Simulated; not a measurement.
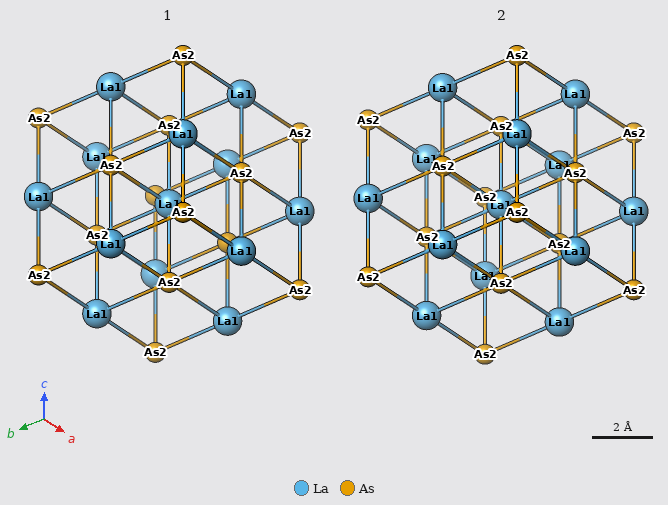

Two geometries of solid LaAs (built on the rocksalt type): one is the relaxed structure, the other was perturbed away from it. The picture is a ball-and-stick view of the conventional cell (4 times the calculation's cell), seen from a free direction. Lengths and directions refer to the drawn axes.

The calculation used an electronic-structure code, DFT r2SCAN, scalar-relativistic, plane waves, PAW. (plane-wave cutoff 500 eV; k-point mesh 10 × 10 × 10; occupations gaussian; smearing width 0.05 eV; no spin polarisation)

Which one is perturbed?

Structure 2 is the perturbed one. The cell is strained by +3.0 % along b and none across it (volume +3.0 %), the atoms keeping their fractional coordinates. No relaxation follows. It costs 11.1 meV per atom. The pressure goes from 0.1 to −1.7 GPa. The principal stresses (compression positive) are −3.8 GPa along b and −0.6 GPa across it. All forces vanish by symmetry. Among the bonded contacts that change: As–La 3.099 → 3.099 to 3.192 Å. The space group (tolerance 0.01 Å) goes from Fm-3m (No. 225) to I4/mmm (No. 139).

Timing: of two timed runs behind this (r2SCAN single point; inputs of 2 atoms), the shorter took 1.2 s of wall time and the longer 2.5 s, on 2 threads of AMD EPYC 9R45 (Zen 5). The hosts were shared, so the times are rough. The program was a development build.
